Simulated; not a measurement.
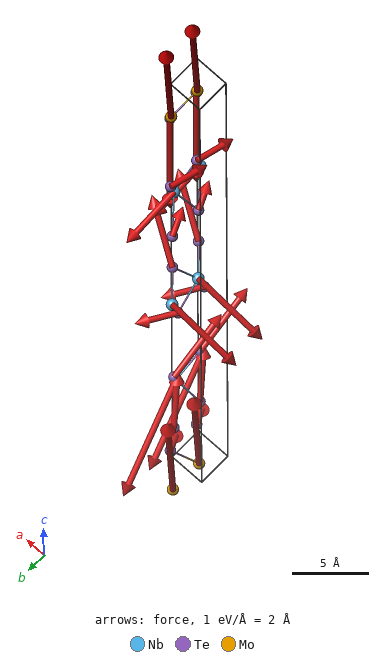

Starting geometry of solid Nb$_{3}$Te$_{8}$Mo (a generated structure, set up in P1) (coarse preliminary run) with the computed forces as red arrows. A ball-and-stick model of the cell of the calculation, repeated 1 × 2 × 1 with one cell outlined, seen from a free direction.

The calculation used DFT PBE, scalar-relativistic, plane waves, PAW. Set-up: plane-wave cutoff 420 eV; k-point mesh 6 × 6 × 1; occupations gaussian; smearing width 0.2 eV; no spin polarisation; cell and atoms relaxed; force threshold 0.025 eV/Å; at most 60 steps.

Is this structure relaxed? If not, where do the atoms go?

It isn't relaxed: the largest force vector, on the Mo atom, is 4.63 eV/Å. The final displacements follow the starting forces only in part (cosine between the two patterns 0.66). A Te atom moves most relative to the cell: 0.42 Å along [0 −1 1]. By element the largest moves are Te 0.42 Å, Nb 0.25 Å, Mo 0.22 Å. Cell: a 3.664 → 3.656 Å (−0.2 %), b 3.658 → 3.657 Å (0.0 %), c 29.316 → 29.423 Å (+0.4 %), α 89.5° → 90.0°, γ 119.9° → 120.0°. Volume +0.1 %. Some distances before and after: Nb–Te 3.236 → 2.811 Å, Nb–Te 3.193 → 2.811 Å, Mo–Te 3.106 → 2.757 Å, Nb–Te 2.509 → 2.810 Å. Bond angles that change, for instance: Te–Nb–Te 95.0° → 82.6°, Te–Nb–Te 69.5° → 81.1°, Nb–Te–Nb 69.5° → 81.1°. The space group stays P1 (No. 1). The energy falls by 3.267 eV per cell of the calculation in 6 accepted moves (7 points after the start). Largest force component: 4 eV/Å at the start, 0.0081 eV/Å at the end. The pressure goes from 2.14 to −0.02 GPa. At 1 point the geometry stayed and the basis and grid were re-selected for the new cell (energy shift of less than 0.05 meV per cell of the calculation at most each time).

Time and hardware: the PBE cell relaxation behind this (12 atoms in its input) took 3.7 min of wall time on 4 threads of Intel Xeon at 2.7 GHz, with a peak memory of 1.4 GiB. Command: `dft run input.yaml --threads 4 --pin off --max-ram 8192MiB --backend cpu --events-out ev --progress --plain --runs-dir out`. The host was shared with other jobs. The program was a development build.
